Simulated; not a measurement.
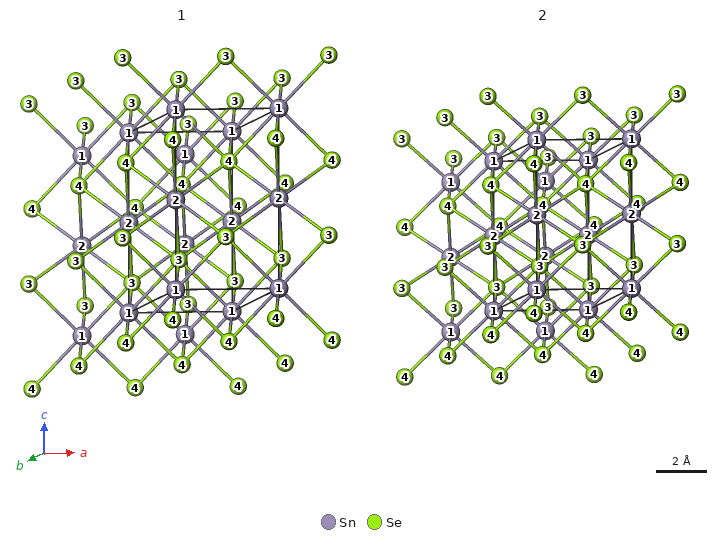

Two geometries of solid SnSe (built on the NiAs type), drawn at one scale. One is the start of a relaxation, the other its converged end. A ball-and-stick model of the cell of the calculation, repeated 1 × 2 × 1 with one cell outlined, seen from a free direction.

These are results of DFT, PBE, plane waves, PAW, not measurements. (plane-wave cutoff 420 eV; k-point mesh 12 × 12 × 4; occupations fermi dirac; smearing width 0.02 eV; no spin polarisation; cell and atoms relaxed; force threshold 0.005 eV/Å)

Which of the two is the end point?

Structure 1 is the relaxed one. After 8 accepted moves (10 points after the start) the energy has fallen by 3.104 eV per cell of the calculation. All forces vanish by symmetry, so only the cell relaxes. The pressure goes from 37.75 to 0.00 GPa. At 2 points the geometry stayed and the basis and grid were re-selected for the new cell (energy shift of 24.9 meV per cell of the calculation at most each time). No atom moves by more than 0.005 Å relative to the cell. The volume changes by +42.7 %, with a = b 3.827 → 4.168 Å (+8.9 %), c 6.239 → 7.508 Å (+20.3 %). Some distances before and after: Sn1–Se3 2.705 → 3.052 Å. Among the angles between lasting bonds that change: Sn1–Se3–Sn2 70.4° → 75.9°, Se3–Sn1–Se3 90.1° → 86.1°, Sn1–Se3–Sn1 90.1° → 86.1°. The space group stays P6_3/mmc (No. 194).

Run time: the PBE relaxation behind this (4 atoms in its input) took 2.8 min of wall time on 2 threads (processor not recorded). Command: `dft run input.yaml --threads 2 --pin off --max-ram 2211MiB --backend cpu --events-out ev --progress --plain --runs-dir out`. The program was a development build.
